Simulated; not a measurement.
## Run report: TaN, single-point calculation (part 3 of 3)

Continued. System: TaN (F-43m, 2 atoms in the cell). Method: DFT r2SCAN+U+J, scalar-relativistic, plane waves, PAW, U = 4 eV, J = 0.9 eV on Ta atom 1 d, spin-polarised; cutoff 500 eV, 7×7×7 k-mesh, Gaussian smearing of 0.05 eV, collinear spins. The structure was built on a prototype by a generator; it need not be a known phase. It belongs to a series of runs on one base structure; here: random orbitals: random, high filling.

Geometry of the input (Å; fractional positions):
```
0.0000  2.4911  2.4911
2.4911  0.0000  2.4911
2.4911  2.4911  0.0000
Ta 0.0000  0.0000  0.0000
N  0.2500  0.2500  0.2500
```

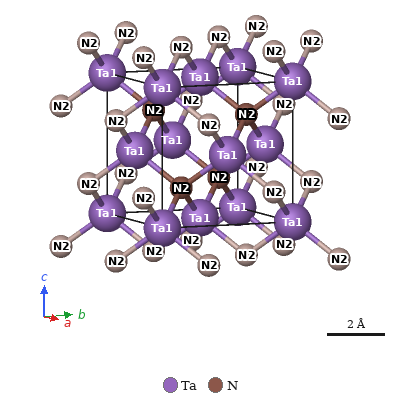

Figure 1. The input geometry (ball-and-stick view of the cell 4 times as large as that of the calculation, set on its symmetry axes, seen slightly off an axis; neighbours outside the cell are drawn fainter; atoms are numbered from 1 in the order of the input).

## Output, continued
```
SCF iter  52: F=-10326.966900 eV  HF=-10326.966900 eV  |F-HF|=8.06e-10  |Δ(HF+E_count)|=   8.30e-8  Δρ=1.51e-6 (↑1.51e-6 ↓9.85e-7)  dr2=3.73e-10  dr2_τ=4.82e-11  dr2_m=3.01e-10  M=0.849 μB ∫|m|=0.933 μB  ethr=4.58e-11  ⟨swp⟩=6.1  Hψ=28735  notcnv=0
SCF iter  53: F=-10326.966900 eV  HF=-10326.966900 eV  |F-HF|=8.22e-10  |Δ(HF+E_count)|=  3.64e-12  Δρ=1.51e-6 (↑1.51e-6 ↓9.85e-7)  dr2=3.73e-10  dr2_τ=4.82e-11  dr2_m=3.01e-10  M=0.849 μB ∫|m|=0.933 μB  ethr=2.07e-12  ⟨swp⟩=4.8  Hψ=26523  notcnv=0
WARN: hamiltonian.hubbard: on 1 of 2 specified blocks the occupation matrix of this SCF's result fails the test of the specified filling. At site 0 ↑ (sites count from 0 in the list of atoms of the cell that this SCF solves) the least filled combination of the orbitals specified full has occupation 0.383, and the fullest combination of the orbitals specified empty has occupation 0.452; the filling counts as kept where the first is at least 0.75 and exceeds the second by more than 0.25. The state of this SCF's result may not hold the specified filling, though these bounds can also misjudge a state that does. This warning does not say which state is lower in energy, or whether the specified filling is a self-consistent state at all; see hamiltonian.hubbard.sites[].starting_ns, Limitations, and scf.initial_density.shell_occupations in the input reference
SCF 1 converged in 53 iterations: F = -10326.966900 eV  dr2 = 3.73e-10
  greatest PAW one-centre occupation: 0.998 electrons in one spin orbital (limit 2), on the Ta atom at site 0 (counted from 0), in its partial waves of l = 0
SCF converged after 53 iterations
Stability not told: the SCF's own minimisation came to no verdict on its close; the lowest value that the minimisation read is 3.2e-2 (residual 1.9e-3): no lower mode is shown, and none is ruled out
Magnetization: 0.8487 μB (9.4243 up, 8.5757 down)
Absolute magnetization: 0.9353 μB (∫|ρ↑−ρ↓|, with the PAW one-centre terms)
Spin contamination: 0.0724 ħ² per cell (⟨S²⟩ above its minimum at these occupations)
Per-site moments (μB) at R_I (Å): [(0.43491832298218, 0.8899249380859772), (-0.012222345693379395, 0.8899249380859772)]
Free energy (F): -10326.966900 eV
Harris-Foulkes:  -10326.966900 eV  (|F-HF|=8.22e-10)
Internal energy: -10326.965378 eV  (E = F + TS)
E sigma→0 (E₀):  -10326.966139 eV
Entropy (-TS):   -0.001522 eV (-0.761 meV/atom)
Fermi energy:    13.782587 eV
--- Per-component energies (eV) ---
  E_band       = -184.483547
  E_kinetic    = 492.913294
  E_local      = -953.160577  (includes V_loc(G=0)·N_el)
  E_nonlocal   = 58.369742
  E_hartree    = 321.843611
  E_xc         = -261.996036
  E_vxc        = -303.611153  (∫ρ·V_xc dr)
  E_hubbard    = 2.756817  (on-site DFT+U / exact-exchange correction)
  E_vhub       = 0.092808  (the Hubbard potential's part of the band-sum identity)
  E_paw        = -8550.905215  (= ΣΔE_a)
  E_vpaw       = -138.745178  (= ΣTr[D̂ρ^β])
  E_aug_tail   = 0.000106  (compensation charges beyond the density's cutoff)
  E_vtau       = 15.970438  (kinetic-family band-sum trace: ∫τ·v_τ [+ j·A + Jᵃ·Aᵃ] dr)
  E_ewald      = -1436.001276
  E_core_change = -0.785845  (= ΣΔE_core)
  E_smearing   = -0.001522  (= −TS)
  E_closure    = 0.000000  (closes the sum)
  Σ components = -10326.966900   (vs F -10326.966900, Δ=0.00e0)
--- DFT+U+J on-site energies (Liechtenstein; fll double counting; per corrected site; eV) ---
  site 0 (l=d): U=4.0000  J=0.9000  Tr N=3.4973  E_int=18.873169  E_dc=16.116352  E_U=2.756817
--- Specified on-site occupations, and those of the state reported ---
  electrons in the specified blocks: 2.1000 specified, 3.4973 found
  site 0 (l=d) ↑: largest change of an orbital's occupation 0.5968; electrons 2.0000 specified, 2.1872 found; spectral distance 0.7494
  site 0 (l=d) ↓: largest change of an orbital's occupation 0.3429; electrons 0.1000 specified, 1.3101 found; spectral distance 0.6007
--- Forces (eV/Å), atoms counted from 1 ---
  atom   1  Ta    -0.00002499    -0.00004071     0.00000102
  atom   2  N      0.00002457     0.00003784    -0.00000274
  max |Σ_I F_I| component: 2.87e-6 eV/Å
--- Stress (GPa, compression-positive) ---
      -18.958412      -0.000015       0.000091
       -0.000015     -18.000615       0.000118
        0.000093       0.000117     -18.357298
  P = ⅓ Tr σ = -18.4388 GPa (-184.388 kbar)
--- Band table (eV; the first three rows and the last of 344) ---
  k-point 0 ↑: bands = ["-57.5238", "-23.4173", "-23.3183", "-23.2936", "-3.4932", "7.5718", "7.6769", "8.2898", "12.1041", "12.5676", "15.0740", "19.0268", "19.1514", "19.9775"]
  k-point 1 ↑: bands = ["-57.5216", "-23.4418", "-23.3416", "-23.3078", "-3.3001", "7.3587", "7.7358", "8.2809", "12.0300", "13.5755", "14.9057", "18.6990", "19.1582", "19.9826"]
  k-point 2 ↑: bands = ["-57.5152", "-23.5223", "-23.3804", "-23.3262", "-2.8754", "7.0857", "7.8716", "8.4518", "12.2266", "14.8347", "15.1485", "17.8467", "18.6809", "19.5577"]
  k-point 171 ↓: bands = ["-57.1405", "-23.3340", "-22.7350", "-22.6144", "-2.4606", "7.5833", "8.4780", "8.7275", "13.9355", "15.6121", "17.1516", "18.2121", "18.6927", "19.3023"]
Occupation matrices written to [file]
--- Löwdin populations: 2 sites ---
  site symbol       q [e]    m [muB]
     0     Ta     12.0095     0.8951
     1      N      5.8571    -0.0431
  spilling = 0.007406 (of n_electrons = 18.000000)
--- Occupation matrices: 1 shell (run DFT+U table (all-electron-ortho-atomic); ε = 3.02e-3) ---
  Ta0 d_5D: site group Td (-43m)
  Ta0 d_5D up     Tr n = 2.1872  λ = 0.159 0.314 0.405 0.422 0.887  [x2-y2 0.70 (E 1.00) E(1.00) | xz 1.00 (T2 1.00) T2(1.00) | xy 1.00 (T2 1.00) T2(1.00) | yz 1.00 (T2 1.00) T2(1.00) | z2 0.70 (E 1.00) E(1.00)]
  Ta0 d_5D dn     Tr n = 1.3101  λ = 0.091 0.152 0.344 0.361 0.363  [z2 0.70 (E 1.00) E(1.00) | x2-y2 0.70 (E 1.00) E(1.00) | xz 1.00 (T2 1.00) T2(1.00) | 2× yz 0.50 (T2 1.00) T2(1.00)]
  specified occupation → Ta0 d_5D up: matrix, ‖Δ‖_F = 0.9402, Tr Δ = -0.1872, displaced = 0.9863, d_λ = 0.7494; orbital distance = 0.9802
  specified occupation → Ta0 d_5D dn: matrix, ‖Δ‖_F = 0.6007, Tr Δ = -1.2101, displaced = 0.6050, d_λ = 0.6007; orbital distance = 0.0000
  Tr n, λ and their labels are of the run-group-symmetrised matrices; stabiliser: 4 of 48 elements of G0×{1,Θ} (closed), max defect 2.4e-4 at τ = 6.4e-4
```

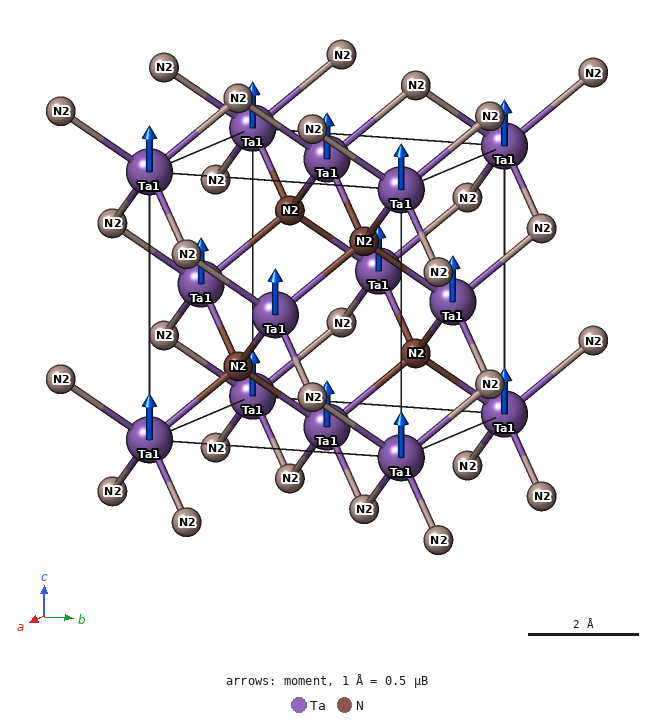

Figure 2. Magnetic moments of the sites as blue arrows (ball-and-stick view of the cell 4 times as large as that of the calculation, set on its symmetry axes, seen slightly off an axis; neighbours outside the cell are drawn fainter; atoms are numbered from 1 in the order of the input); small moments hardly show. The run is collinear, so the axis drawn is arbitrary. Site moments: Ta1 (0.43 μB). They are counted near the atoms and needn't add up to the moment of the cell.

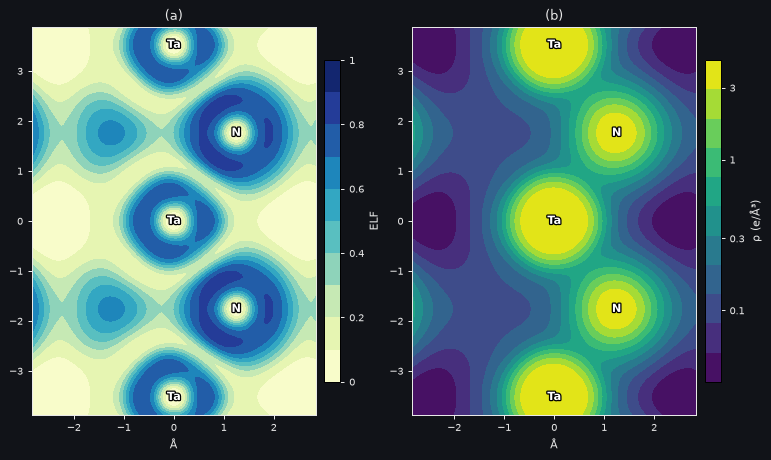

Figure 3. (a) electron localisation function; (b) valence pseudo-density on the (101) plane of the conventional cell. Atoms in the plane: Ta and N. Ta–N (2.16 Å): the density is about 0.65 e/Å³ at the midpoint; the ELF is about 0.25 at the midpoint; no shared pair; the contact is polar. Away from the nuclei the density in this plane falls to 0.03 e/Å³ at its lowest.5. The strong features right at Ta lie inside the PAW spheres (semicore, d or f shells) and say nothing about bonding. In a PAW calculation such maps are meaningful between the atoms, not at the nuclei.

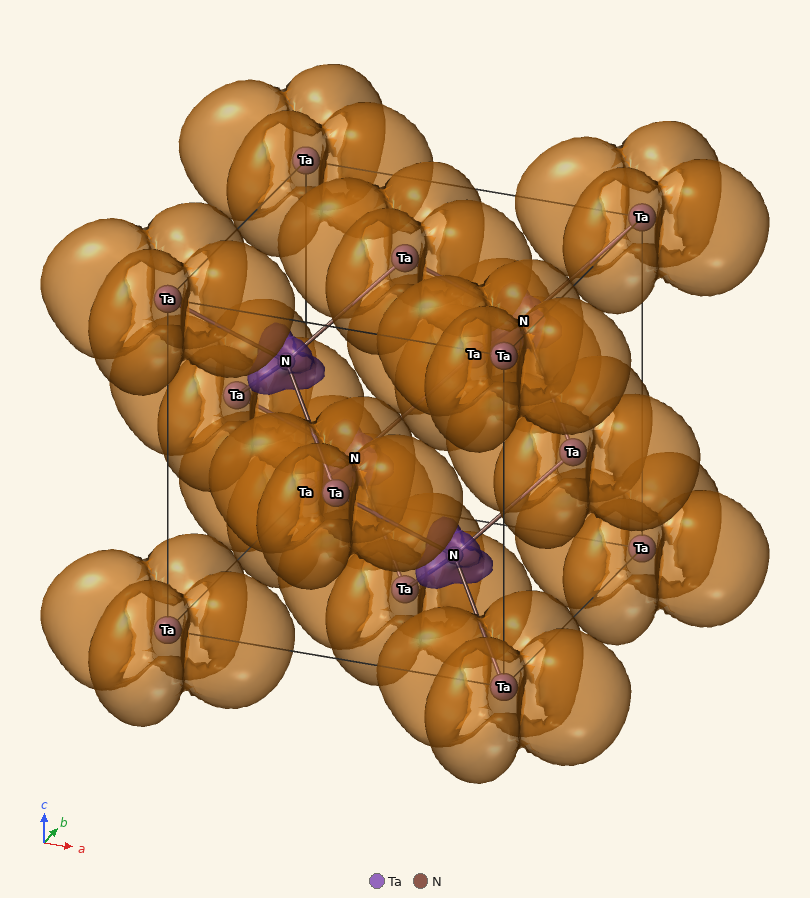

Figure 4. Isosurfaces of the spin density (up minus down) at +0.02 (orange) and −0.02 e/Å³ (purple), seen at an oblique angle. Sticks mark near contacts. The outline is the cell set on symmetry axes. The cell of the calculation (2 atoms) carries 0.8 μB net.

## Results in brief

```csv
quantity,value
outcome,converged
space group (tolerance 0.01 Å),F-43m (216)
electrons treated,18
free energy,−10326.9669 eV
Fermi energy,13.783 eV
gap on the k-point mesh,none (metallic)
net moment of the cell,0.85 μB
integrated absolute moment,0.94 μB
pressure,−18.44 GPa
largest force (length of the vector),under 0.001 eV/Å
wall time,7 min (CPU time 14 min)
peak memory,0.84 GiB
```

The program warns: the typed occupations were not kept; the occupation matrices lower the symmetry. Spin–orbit coupling is left out, which matters for Ta. The cell is under a tension of 18.4 GPa at this level, so it is not at its volume of zero pressure.

Hardware used: 2 threads of Arm Neoverse N1. The host was shared, and the program was a development build.
